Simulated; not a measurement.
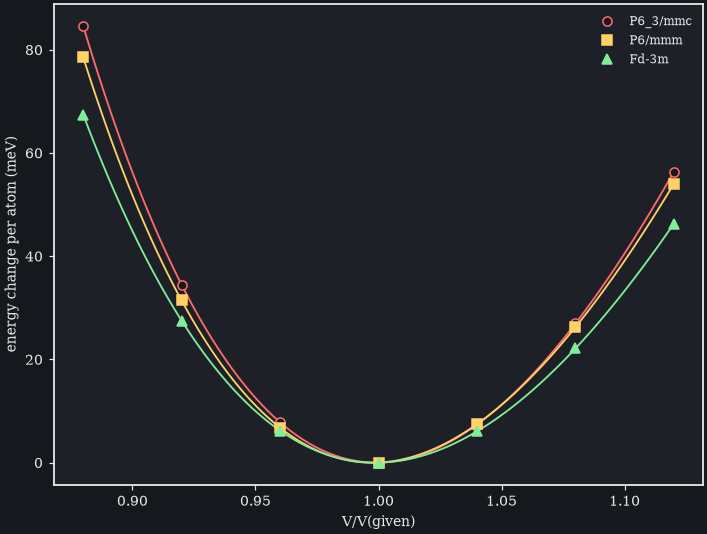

The plot gives the computed energy change per atom against V/V(given), with one curve for each structure, for Se. Each energy curve has its own zero, so the curves don't rank the structures.

How it was computed, with an electronic-structure code: plane-wave DFT, scalar-relativistic PAW made under PBE with cores redone for the functional, no dispersion; the given relaxed cell is scaled uniformly, energy at zero smearing counts from the unscaled cell, pressure at the given Fermi-Dirac smearing is positive in compression. Level: PBE, no spin polarisation.

- wave cutoff: 420 eV
- smearing width: 0.1 eV

Settings that differ: P6_3/mmc: k mesh 11×11×5; P6/mmm: k mesh 9×9×11; Fd-3m: k mesh 10×10×10; V(given) differs: P6_3/mmc 22.78 Å³/atom, P6/mmm 21.25 Å³/atom, Fd-3m 31.77 Å³/atom.

Timing: 21 timed runs behind this (PBE equation of state; inputs of 2 to 4 atoms) needed 3.6 to 12 s of wall time each (median 9.2 s), on one thread of Intel Xeon Platinum 8259CL (Skylake/Cascade Lake). The hosts were shared, and the program was a development build.
